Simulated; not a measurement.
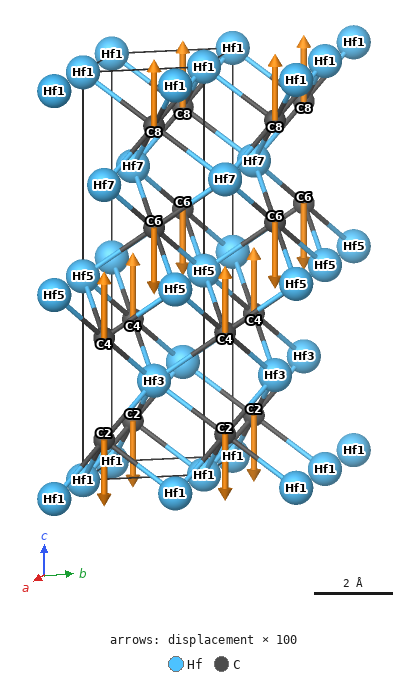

A relaxation of solid HfC (a generated structure, set up in P6_3/mmc). The starting structure is drawn; orange arrows show the displacements (the part carried along by the change of the cell is left out), 100 times their true length.

A ball-and-stick model of the cell of the calculation, repeated 2 × 2 × 1 with one cell outlined, seen slightly off an axis.

Case: stacking ABAC.

Computed with DFT PBEsol, scalar-relativistic, plane waves, PAW. Settings: plane-wave cutoff 420 eV; k-point mesh 12 × 12 × 5; occupations gaussian; smearing width 0.1 eV; no spin polarisation; cell and atoms relaxed; force threshold 0.01 eV/Å; at most 45 steps.

### What happened in the run?

The largest moves relative to the cell, 0.017 Å, are those of C2, C4, C6 and C8. C4 goes along +c. Hf stays in place. The drawn cell changes as follows: a = b 3.258 → 3.268 Å (+0.3 %), c 10.638 → 10.564 Å (−0.7 %); the volume changes by −0.1 %. Some distances before and after: Hf1–Hf3 3.258 → 3.246 Å, C4–Hf5 2.304 → 2.293 Å, Hf1–Hf1 3.258 → 3.268 Å, C2–Hf3 2.304 → 2.313 Å. The space group stays P6_3/mmc (No. 194). Over 2 accepted moves (4 points after the start) the energy falls by 19.3 meV per cell of the calculation. Largest force component: 0.36 eV/Å at the start, 0.00028 eV/Å at the end. The pressure goes from −0.12 to 0.04 GPa. The line search rejected the trial step at point 1 of the run, counted from 0. At 1 point the geometry stayed and the basis and grid were re-selected for the new cell (energy shift of less than 0.05 meV per cell of the calculation at most each time).

Cost: the PBEsol cell relaxation behind this (8 atoms in its input) took 2.6 min (wall time) on one thread of Arm Neoverse V1, with a peak memory of 0.58 GiB. Launch command: `dft run input.yaml --threads 1 --pin off --max-ram 2560MiB --backend cpu --events-out ev --progress --plain --runs-dir out`. The host was shared, and the program was a development build.
